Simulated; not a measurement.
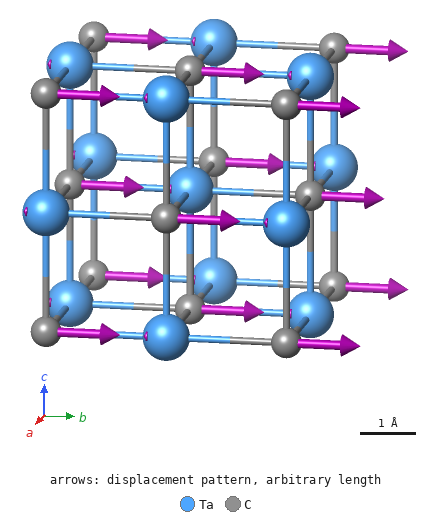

One vibrational mode of a crystal of TaC (a generated structure) at the zone centre. The purple arrows give the relative displacements of the atoms. Style: ball-and-stick. Shown: the conventional cell (4 times the calculation's cell), slightly off an axis. Lengths and directions refer to the drawn axes.

Computed with DFT PBE, scalar-relativistic, plane waves, PAW. Set-up: plane-wave cutoff 420 eV; k-point mesh 22 × 22 × 22; occupations fermi dirac; smearing width 0.15 eV; no spin polarisation.

The frequencies depend somewhat on the k-mesh and the smearing.

Question: Give the symmetry, activity and frequency of this mode.

Answer: This is the T₁u mode (triply degenerate; one member of the set is drawn) at 538 cm⁻¹, the only optical level, infrared-active by symmetry. The C sublattice moves against the Ta sublattice, along b; it stretches short C–Ta bonds (2.24 Å); the kinetic energy is shared as C 94 %, Ta 6 %. In this calculation the crystal has no gap, so free carriers would screen its infrared response.

The PBE phonon run behind this took 81 s of wall time on one thread of Arm Neoverse V1, with a peak memory of 0.99 GiB. Command: `dft run input.yaml --threads 1 --pin off --max-ram 2560MiB --backend cpu --events-out ev --progress --plain --runs-dir out`. The host was shared with other jobs. The program was a development build.
